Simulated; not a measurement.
# InP: geometry relaxation

InP (2 atoms in the cell), computed with DFT PBEsol, scalar-relativistic, plane waves, PAW, no spin polarisation.

The structure was built on a prototype by a generator; it need not be a known phase.

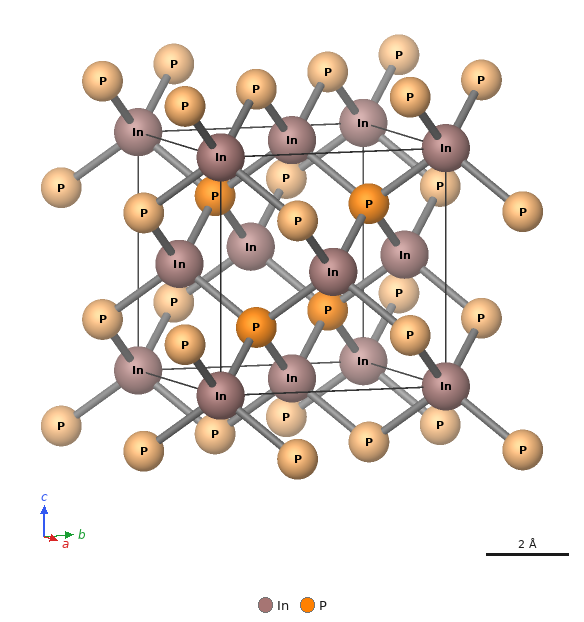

**Figure 1.** The structure as given in the input (ball-and-stick view of the cell 4 times as large as that of the calculation, set on its symmetry axes, seen slightly off an axis; neighbours outside the cell are drawn fainter). Near neighbours in the crystal (not all of them lie inside the picture): In has 4 P at 2.54 Å; P has 4 In at 2.54 Å.

**Summary**

| quantity | value |
| --- | --- |
| outcome | converged |
| space group (tolerance 0.01 Å) | F-43m (216) |
| electrons treated | 18 |
| free energy | −6265.8650 eV |
| Fermi energy | 7.068 eV |
| gap on the k-point mesh | 0.57 eV |
| pressure | 0.00 GPa |
| final volume | 50.78 Å³ |
| largest force (length of the vector) at the end | under 0.001 eV/Å |
| final cell | a = 4.157 Å, b = 4.157 Å, c = 4.157 Å, α = 60.00°, β = 60.00°, γ = 60.00° |
| hardware | 2 threads of Intel Xeon @ 2.50GHz (Skylake/Cascade Lake), 16 GiB of memory available, shared host |
| wall time | 8.2 s (CPU time 16 s) |
| peak memory | 0.41 GiB |

**Input file**
```yaml
crystal:
  lattice:
    - [0.0, 2.9305, 2.9305]
    - [2.9305, 0.0, 2.9305]
    - [2.9305, 2.9305, 0.0]
  atoms:
    - { symbol: In, position: [0.0, 0.0, 0.0] }
    - { symbol: P, position: [0.25, 0.25, 0.25] }
basis:
  ecutwfc: 420
kpoints:
  mp_grid: { grid: [8, 8, 8] }
hamiltonian:
  xc: pbesol
scf:
  occupations: { method: gaussian, width: 0.02 }
output:
  forces: true
  stress: true
  eigenvalues: true
  write_density: true
  write_potential: true
  elf: true
  volumetric_format: npy
relax:
  adjacent_minimum: "off"
  f_tol: 0.005
  max_steps: 80
  cell: { stress_tol: 0.05 }
```

Launched with:
```bash
dft run input.yaml --threads 2 --pin off --max-ram 5120MiB --backend cpu --events-out ev --progress --plain --runs-dir out
```

**Output**
```
Engine: dft, x86_64-unknown-linux-gnu
Pseudopotentials: kind: paw
Pseudopotential: In, paw, valence charge 13, recommended cutoff 420 eV (normal), In.paw
Pseudopotential: P, paw, valence charge 5, recommended cutoff 420 eV (normal), P.paw
Functional definition: PBEsol
  exchange = pbesol_x
  correlation = pbesol_c
Crystal: 2 atoms, lattice volume = 50.333 Å³
Basis set: ecut = 420 eV, 941 PW (Γ), exchange–correlation on 60×60×60 points (8 copies of the dense FFT grid, shifted against one another)
Bands: 13, of which v1, the nominal top of the filled ones, is band 9 counted from 1 (8 counted from 0)
Symmetry: 24 space group operations
Space group: F-43m (ITA 216), of the structure as read, at distance tolerance 3.7e-5 Å
k-points: 29 of 512 (time reversal used)
Non-local potential: In, projectors of the file, l = 0: 2, l = 1: 2, l = 2: 2, l = 3: 2
Non-local potential: P, projectors of the file, l = 0: 2, l = 1: 2, l = 2: 2
PAW form: soft (Blöchl's): semilocal exchange-correlation on the pseudo side does not see the compensation charge
PAW frozen core: In, regenerated for the run's functional, and the local potential with it (the file was generated under x = pbe(κ = 0.804, μ = 0.2195149727645171), c = pbe(β = 0.06672455060314922))
PAW frozen core: P, regenerated for the run's functional, and the local potential with it (the file was generated under x = pbe(κ = 0.804, μ = 0.2195149727645171), c = pbe(β = 0.06672455060314922))
PAW one-centre angular grid: In, 590 points (default); XC on 64 Gauss nodes
PAW one-centre angular grid: P, 110 points (default); XC on 64 Gauss nodes
Initial density: superposition of atomic densities (neutral atoms: chi_scale 0, normalization atom), corrected by the library's trained network
Initial wavefunctions: pseudopotential atomic-orbital guess
Functional: x = pbesol(κ = 0.804, μ = 0.12345679012345678), c = pbesol(β = 0.046)
SCF iter   1: F=—  HF=-6265.873964 eV  |F-HF|=—  |Δ(HF+E_count)|=         —  Δρ=5.36e-3  dr2=2.60e-2  ethr=1.77e-3  ⟨swp⟩=6.6  Hψ=2615  notcnv=0
preconditioner: auto → none  [insulator: Δε(μ)=0.573 eV  Ē_g=14.631 eV  σ=0.020 eV  W_gap=1.00  n_scr=14 (ndim 8)  ℏωp=22.2 eV  f_vac=0.021  D(μ)=0.00/eV (n_scr^D=0)  ε∞_Penn≈3.3]
SCF iter   2: F=—  HF=-6265.864612 eV  |F-HF|=—  |Δ(HF+E_count)|=   9.35e-3  Δρ=1.84e-3  dr2=1.57e-3  ethr=1.44e-4  ⟨swp⟩=3.1  Hψ=873  notcnv=0
SCF iter   3: F=—  HF=-6265.864204 eV  |F-HF|=—  |Δ(HF+E_count)|=   4.08e-4  Δρ=5.08e-4  dr2=1.55e-4  ethr=8.72e-6  ⟨swp⟩=2.0  Hψ=755  notcnv=0
SCF iter   4: F=—  HF=-6265.864219 eV  |F-HF|=—  |Δ(HF+E_count)|=   1.47e-5  Δρ=2.39e-4  dr2=2.90e-5  ethr=8.63e-7  ⟨swp⟩=2.0  Hψ=445  notcnv=0
SCF iter   5: F=—  HF=-6265.864231 eV  |F-HF|=—  |Δ(HF+E_count)|=   1.17e-5  Δρ=4.46e-5  dr2=1.46e-6  ethr=1.61e-7  ⟨swp⟩=2.1  Hψ=458  notcnv=0
SCF iter   6: F=-6265.864231 eV  HF=-6265.864231 eV  |F-HF|=3.53e-9  |Δ(HF+E_count)|=   2.12e-7  Δρ=4.09e-6  dr2=6.89e-9  ethr=5.56e-10  ⟨swp⟩=10.1  Hψ=3054  notcnv=0
SCF 1 converged in 6 iterations: F = -6265.864231 eV  dr2 = 6.89e-9
  greatest PAW one-centre occupation: 0.981 electrons in one spin orbital (limit 2), on the In atom at site 0 (counted from 0), in its partial waves of l = 2
relax step   1: F+E_penalty+E_count = -6265.86423102 eV  Δ(F+E_penalty+E_count) = +0.000e0 eV  max|allowed force component| = 2.498e-16 eV/Å  Δτ_max = 0.0000 Å  P = +0.599 GPa  Ω = 50.333 Å³  (6 SCF iters, dr2 threshold 1.00e-7 eV, accepted)
Crystal: 2 atoms, lattice volume = 50.841 Å³
Basis set: ecut = 420 eV, 965 PW (Γ), exchange–correlation on 60×60×60 points (8 copies of the dense FFT grid, shifted against one another)
Initial density: handed on by an earlier stage of this run
Initial wavefunctions: those handed on with the density
iter 1 solved again at ethr=1.04e-6 eV; its pass at ethr=3.10e-3 eV (dr2=1.87e-4 eV) is discarded
SCF iter   1: F=—  HF=-6265.864967 eV  |F-HF|=—  |Δ(HF+E_count)|=         —  Δρ=4.50e-4  dr2=1.95e-4  ethr=1.04e-6  ⟨swp⟩=2.8  Hψ=2839  notcnv=0
preconditioner: auto → none  [insulator: Δε(μ)=0.559 eV  Ē_g=14.605 eV  σ=0.020 eV  W_gap=1.00  n_scr=14 (ndim 8)  ℏωp=22.1 eV  f_vac=0.011  D(μ)=0.00/eV (n_scr^D=0)  ε∞_Penn≈3.3]
SCF iter   2: F=—  HF=-6265.864918 eV  |F-HF|=—  |Δ(HF+E_count)|=   4.98e-5  Δρ=1.66e-4  dr2=1.46e-5  ethr=1.04e-6  ⟨swp⟩=2.0  Hψ=490  notcnv=0
SCF iter   3: F=—  HF=-6265.864917 eV  |F-HF|=—  |Δ(HF+E_count)|=   1.14e-6  Δρ=7.04e-5  dr2=2.42e-6  ethr=8.12e-8  ⟨swp⟩=3.0  Hψ=668  notcnv=0
SCF iter   4: F=—  HF=-6265.864917 eV  |F-HF|=—  |Δ(HF+E_count)|=   6.84e-7  Δρ=3.31e-5  dr2=5.41e-7  ethr=1.34e-8  ⟨swp⟩=2.3  Hψ=643  notcnv=0
SCF iter   5: F=-6265.864917 eV  HF=-6265.864917 eV  |F-HF|=8.99e-9  |Δ(HF+E_count)|=   6.65e-8  Δρ=6.90e-6  dr2=2.30e-8  ethr=1.11e-9  ⟨swp⟩=10.6  Hψ=2890  notcnv=0
SCF 2 converged in 5 iterations: F = -6265.864917 eV  dr2 = 2.30e-8
relax step   2: F+E_penalty+E_count = -6265.86491729 eV  Δ(F+E_penalty+E_count) = -6.863e-4 eV  max|allowed force component| = 8.211e-17 eV/Å  Δτ_max = 0.0000 Å  P = -0.086 GPa  Ω = 50.841 Å³  energy of the carried Pulay correction = -1.177e-4 eV  (5 SCF iters, dr2 threshold 2.00e-7 eV, accepted)
Crystal: 2 atoms, lattice volume = 50.777 Å³
iter 1 solved again at ethr=1.48e-8 eV; its pass at ethr=3.10e-3 eV (dr2=2.67e-6 eV) is discarded
SCF iter   1: F=—  HF=-6265.864950 eV  |F-HF|=—  |Δ(HF+E_count)|=         —  Δρ=5.31e-5  dr2=2.78e-6  ethr=1.48e-8  ⟨swp⟩=2.9  Hψ=2709  notcnv=0
preconditioner: auto → none  [insulator: Δε(μ)=0.570 eV  Ē_g=14.607 eV  σ=0.020 eV  W_gap=1.00  n_scr=14 (ndim 8)  ℏωp=22.1 eV  f_vac=0.010  D(μ)=0.00/eV (n_scr^D=0)  ε∞_Penn≈3.3]
SCF iter   2: F=—  HF=-6265.864949 eV  |F-HF|=—  |Δ(HF+E_count)|=   1.25e-7  Δρ=1.82e-5  dr2=1.86e-7  ethr=1.48e-8  ⟨swp⟩=2.0  Hψ=486  notcnv=0
SCF iter   3: F=—  HF=-6265.864949 eV  |F-HF|=—  |Δ(HF+E_count)|=   3.52e-8  Δρ=7.49e-6  dr2=2.59e-8  ethr=1.02e-10  ⟨swp⟩=10.3  Hψ=2745  notcnv=0
SCF iter   4: F=-6265.864949 eV  HF=-6265.864949 eV  |F-HF|=1.76e-10  |Δ(HF+E_count)|=   3.58e-9  Δρ=2.40e-6  dr2=2.57e-9  ethr=1.02e-10  ⟨swp⟩=7.8  Hψ=1945  notcnv=0
SCF 3 converged in 4 iterations: F = -6265.864949 eV  dr2 = 2.57e-9
relax step   3: F+E_penalty+E_count = -6265.86494943 eV  Δ(F+E_penalty+E_count) = -3.213e-5 eV  max|allowed force component| = 7.633e-17 eV/Å  Δτ_max = 0.0000 Å  P = -0.001 GPa  Ω = 50.777 Å³  energy of the carried Pulay correction = -1.029e-4 eV  (4 SCF iters, dr2 threshold 1.83e-8 eV, accepted)
Initial wavefunctions: pseudopotential atomic-orbital guess (no wavefunctions were taken with the density)
iter 1 solved again at ethr=1.40e-6 eV; its pass at ethr=3.10e-3 eV (dr2=2.53e-4 eV) is discarded
SCF iter   1: F=—  HF=-6265.865046 eV  |F-HF|=—  |Δ(HF+E_count)|=         —  Δρ=1.34e-5  dr2=1.87e-8  ethr=1.40e-6  ⟨swp⟩=3.3  Hψ=3572  notcnv=0
eigensolver tolerance schedule: the retry pair's looser diagonalisation over-reported the residual by 13488.04 of it (diagonalisation noise at an unbounded share of the residual, at the tolerance the schedule requests for it); recorded, not acted on — ethr = c·dr2/N_el stays at c = 1.0e-1
preconditioner: auto → none  [insulator: Δε(μ)=0.569 eV  Ē_g=14.607 eV  σ=0.020 eV  W_gap=1.00  n_scr=14 (ndim 8)  ℏωp=22.1 eV  f_vac=0.010  D(μ)=0.00/eV (n_scr^D=0)  ε∞_Penn≈3.3]
SCF iter   2: F=—  HF=-6265.865048 eV  |F-HF|=—  |Δ(HF+E_count)|=   1.48e-6  Δρ=5.78e-6  dr2=6.29e-9  ethr=1.04e-10  ⟨swp⟩=3.5  Hψ=892  notcnv=0
SCF iter   3: F=—  HF=-6265.865048 eV  |F-HF|=—  |Δ(HF+E_count)|=   5.04e-9  Δρ=2.63e-6  dr2=6.25e-10  ethr=3.49e-11  ⟨swp⟩=2.1  Hψ=610  notcnv=0
SCF iter   4: F=—  HF=-6265.865048 eV  |F-HF|=—  |Δ(HF+E_count)|=   2.08e-9  Δρ=5.28e-7  dr2=6.29e-11  ethr=3.47e-12  ⟨swp⟩=2.1  Hψ=526  notcnv=0
SCF iter   5: F=-6265.865048 eV  HF=-6265.865048 eV  |F-HF|=1.82e-12  |Δ(HF+E_count)|=  4.18e-11  Δρ=1.81e-7  dr2=6.39e-12  ethr=1.00e-12  ⟨swp⟩=7.5  Hψ=2037  notcnv=0
SCF 4 converged in 5 iterations: F = -6265.865048 eV  dr2 = 6.39e-12
relax step   4: F+E_penalty+E_count = -6265.86504797 eV  Δ(F+E_penalty+E_count) = -9.855e-5 eV  max|allowed force component| = 9.483e-17 eV/Å  Δτ_max = 0.0000 Å  P = -0.000 GPa  Ω = 50.777 Å³  stress off target by 4.89e-4 GPa  SCF on the basis re-selected at this cell (its energy is not comparable with the rows above)  (5 SCF iters)
```

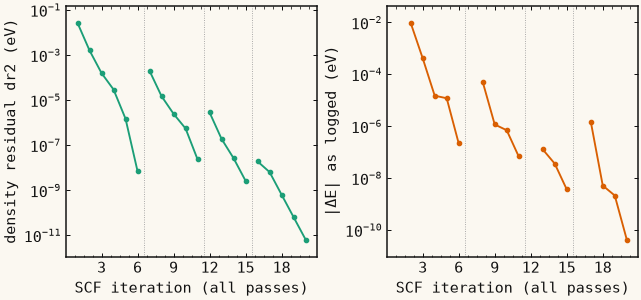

**Figure 2.** Convergence of the self-consistent field: density residual dr2 and size of the energy change against the SCF iteration. The dotted lines part the SCF passes of the relaxation: geometry steps, rejected trials and re-solves on a re-selected basis. The passes take 6, 5, 4 and 5 iterations.

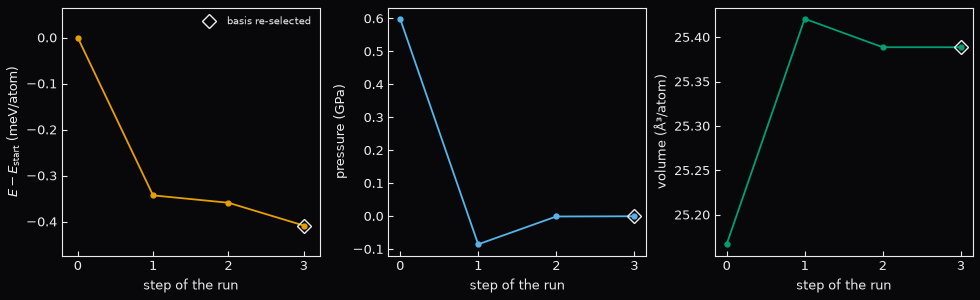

**Figure 3.** Progress of the relaxation, step by step (the first geometry is step 0 here and step 1 in the log). The atoms keep their places relative to the cell (all moves are under 0.005 Å). The energy falls by 0.4 meV per atom in 2 geometry steps. All forces vanish by symmetry, so only the cell relaxes. The pressure goes from 0.60 to 0.00 GPa. A last SCF at the same geometry on a re-selected plane-wave basis shifts the energy by next to nothing (0.0 meV per atom).

```
basis re-selected at this cell: Δ(F+E_penalty+E_count) = -9.855e-5 eV, ΔP = +0.001 GPa vs the last step (what re-selecting the basis moved, of the pressure what is left beyond the Pulay correction that the steps carried, after the strain that the cell walked since its last selection, with what the two solves' SCF thresholds leave and, on support functions, any second-order correction that the steps lacked; it is no measure of the basis error at this ecutwfc). This SCF's stress stands 4.89e-4 GPa from its target on what of the cell is left free (relax.cell.stress_tol is 5.00e-2 GPa) and its largest allowed force component is 9.48e-17 eV/Å (relax.f_tol is 5.00e-3 eV/Å): within both
SCF converged after 5 iterations
Free energy (F): -6265.865048 eV
Harris-Foulkes:  -6265.865048 eV  (|F-HF|=1.82e-12)
Internal energy: -6265.865048 eV  (E = F + TS)
E sigma→0 (E₀):  -6265.865048 eV
Fermi energy:    7.067861 eV
--- Per-component energies (eV) ---
  E_band       = -55.521297
  E_kinetic    = 313.366655
  E_local      = -1404.334153  (includes V_loc(G=0)·N_el)
  E_nonlocal   = 402.765699
  E_hartree    = 552.269231
  E_xc         = -274.037561
  E_vxc        = -160.069649  (∫ρ·V_xc dr)
  E_paw        = -4639.036820  (= ΣΔE_a)
  E_vpaw       = -311.788436  (= ΣTr[D̂ρ^β])
  E_aug_tail   = 0.000029  (compensation charges beyond the density's cutoff)
  E_ewald      = -1217.140128
  E_core_change = 0.281999  (= ΣΔE_core)
  E_smearing   = -0.000000  (= −TS)
  E_closure    = -0.000000  (closes the sum)
  Σ components = -6265.865048   (vs F -6265.865048, Δ=0.00e0)
--- Forces (eV/Å), atoms counted from 1 ---
  atom   1  In     0.00000000    -0.00000000    -0.00000000
  atom   2  P      0.00000000     0.00000000     0.00000000
  max |Σ_I F_I| component: 7.86e-17 eV/Å
--- Stress (GPa, compression-positive) ---
       -0.000489      -0.000000       0.000000
       -0.000000      -0.000489       0.000000
        0.000000       0.000000      -0.000489
  P = ⅓ Tr σ = -0.0005 GPa (-0.005 kbar)
--- Band table (eV; the first three rows and the last of 29) ---
  k-point 0: bands = ["-7.3593", "-7.3593", "-7.3593", "-7.2083", "-7.2083", "-4.7023", "6.7829", "6.7829", "6.7829", "7.3520", "10.7944", "10.7944", "10.7944"]
  k-point 1: bands = ["-7.3779", "-7.3519", "-7.3519", "-7.2082", "-7.2082", "-4.5248", "5.2081", "6.5961", "6.5961", "8.3294", "10.9304", "11.0718", "11.0718"]
  k-point 2: bands = ["-7.4205", "-7.3363", "-7.3363", "-7.2058", "-7.2058", "-4.0286", "3.3148", "6.2246", "6.2246", "8.4636", "11.4940", "11.4940", "11.9821"]
  k-point 28: bands = ["-7.5084", "-7.3005", "-7.2645", "-7.2291", "-7.1936", "-2.2505", "1.1595", "3.8194", "3.8582", "10.9762", "11.0867", "12.2322", "12.8561"]
--- Relaxed structure (3 steps of the walk, 3 accepted, 1 SCFs on fresh bases) ---
  F+E_penalty+E_count = -6265.86504797 eV   max|allowed force component| = 9.483e-17 eV/Å   (the final SCF, on the basis selected at the relaxed cell)
  cell:  # Å, volume = 50.7772 Å³
    - [4.143174384248226e-33, 2.9390910317008077, 2.9390910317008077]
    - [2.9390910317008077, 1.005380594240711e-32, 2.9390910317008077]
    - [2.9390910317008077, 2.9390910317008077, 1.0904096150396561e-32]
  atoms:
    - { symbol: In, position: [-1.1186122707760133e-33, 1.1596873847579966e-33, 1.2938660904324756e-33] }
    - { symbol: P, position: [0.25, 0.25, 0.25] }
```

**Trajectory as extended XYZ (Å, eV, eV/Å), 4 frames, from step=1 to step=4**
```
2
Lattice="0.0000 2.9305 2.9305 2.9305 0.0000 2.9305 2.9305 2.9305 0.0000" Properties=species:S:1:pos:R:3:forces:R:3 step=1 energy=-6265.86423 pressure_GPa=0.60
In    0.0000    0.0000    0.0000    0.0000   0.0000   0.0000
P     1.4652    1.4652    1.4652    0.0000   0.0000   0.0000
2
Lattice="0.0000 2.9403 2.9403 2.9403 0.0000 2.9403 2.9403 2.9403 0.0000" Properties=species:S:1:pos:R:3:forces:R:3 step=2 energy=-6265.86492 pressure_GPa=-0.09
In    0.0000    0.0000    0.0000    0.0000   0.0000   0.0000
P     1.4702    1.4702    1.4702    0.0000   0.0000   0.0000
2
Lattice="0.0000 2.9391 2.9391 2.9391 0.0000 2.9391 2.9391 2.9391 0.0000" Properties=species:S:1:pos:R:3:forces:R:3 step=3 energy=-6265.86495 pressure_GPa=-0.00
In    0.0000    0.0000    0.0000    0.0000   0.0000   0.0000
P     1.4695    1.4695    1.4695    0.0000   0.0000   0.0000
2
Lattice="0.0000 2.9391 2.9391 2.9391 0.0000 2.9391 2.9391 2.9391 0.0000" Properties=species:S:1:pos:R:3:forces:R:3 step=4 energy=-6265.86505 pressure_GPa=-0.00
In    0.0000    0.0000    0.0000    0.0000   0.0000   0.0000
P     1.4695    1.4695    1.4695    0.0000   0.0000   0.0000
```

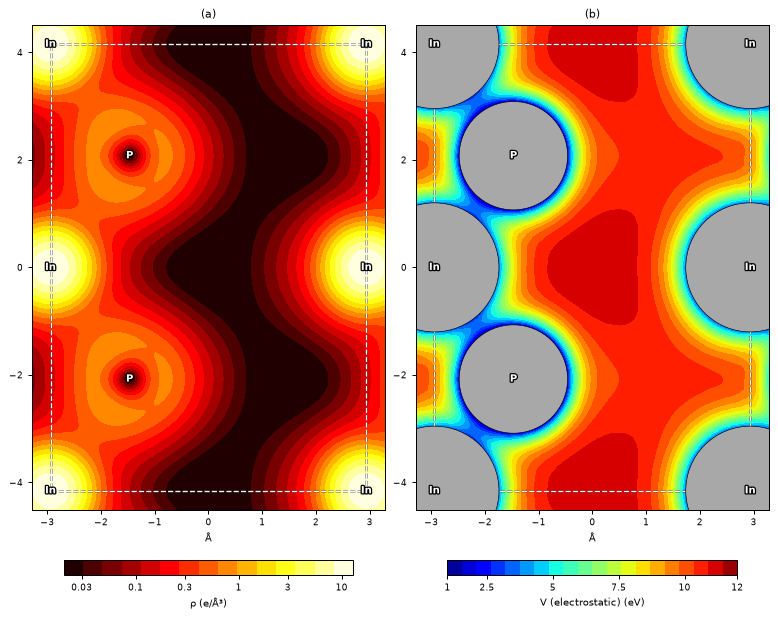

**Figure 4.** (a) valence pseudo-density; (b) electrostatic potential (local pseudopotential plus Hartree) felt by an electron on the (011) plane of the conventional cell. Grey discs, where drawn, cover atomic cores. The plane passes through In and P nuclei. In–P (2.55 Å): ρ is about 0.45 e/Å³ halfway. Away from the nuclei the density in this plane falls to 0.01 e/Å³ at its lowest. Outside the cores the potential energy rises away from the atoms and is highest about 2.5 Å from the nearest atoms; outside the discs it spans about 10 eV, and its zero is arbitrary. In a PAW calculation such maps are meaningful between the atoms, not at the nuclei.

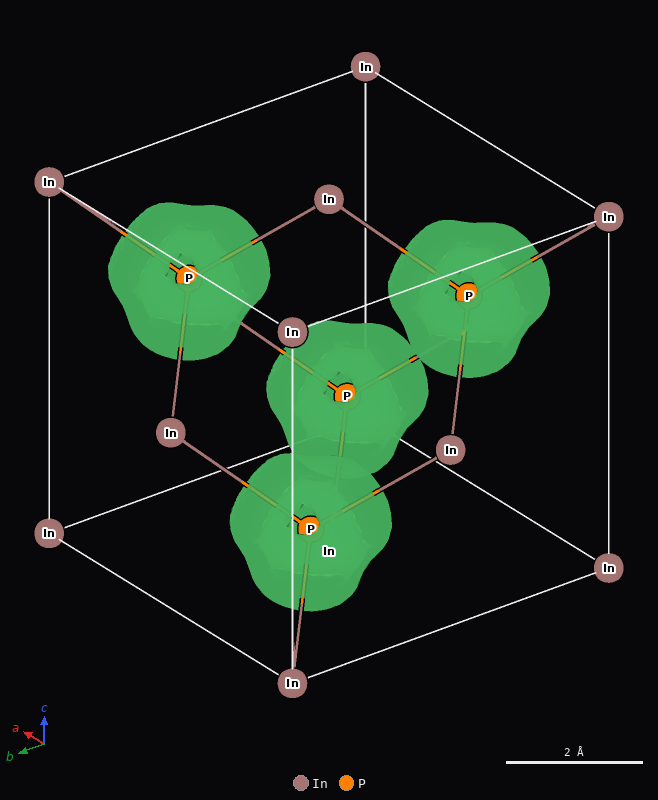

**Figure 5.** Isosurface of the electron localisation function at 0.75 (green), seen at an oblique angle. Only the valence region is drawn (cores and ρ < 0.01 e/Å³ removed). Sticks mark near contacts. The outline is the cell set on symmetry axes. Along the contacts the grid gives the following. In–P (2.55 Å): the ELF is about 0.55 at the midpoint.
